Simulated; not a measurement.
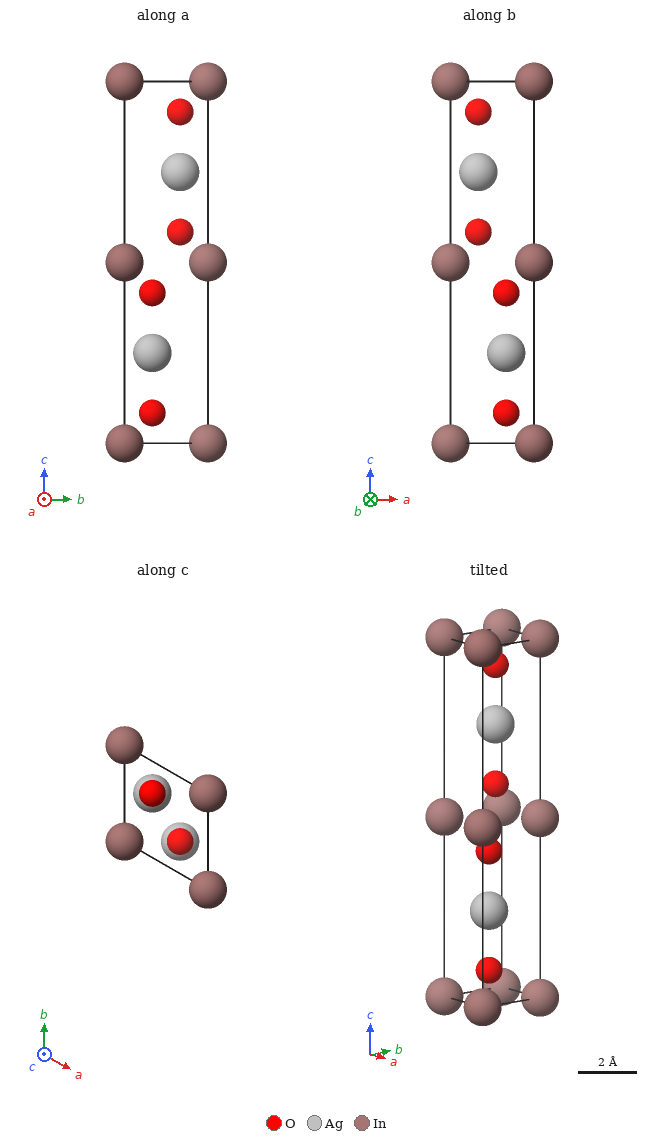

Shown here is a spheres-only view of the crystal, taken along the a axis, along the b axis, along the c axis and slightly off an axis. The conventional unit cell is drawn as a box.

Lattice parameters: a = 3.350 Å, b = 3.350 Å, c = 12.580 Å, α = 90.00°, β = 90.00°, γ = 120.00°.

Question: Give the structure in the form of a table of Wyckoff sites.

Answer: Space group P6_3/mmc (No. 194).
```json
{"atom": "O", "site": "4f", "x": "0.3333", "y": "0.6667", "z": "0.5841"}
{"atom": "Ag", "site": "2d", "x": "0.3333", "y": "0.6667", "z": "0.7500"}
{"atom": "In", "site": "2a", "x": "0.0000", "y": "0.0000", "z": "0.5000"}
```

Where the cell comes from: a generated cell, made by putting these elements into a known structure type (the compound may or may not exist in this form). No relaxation was applied. It was run through an electronic-structure code as a DFT input.

Cost: the run behind this (8 atoms in its input) took 56 s of wall time on one thread (processor not recorded). The program was a development build.
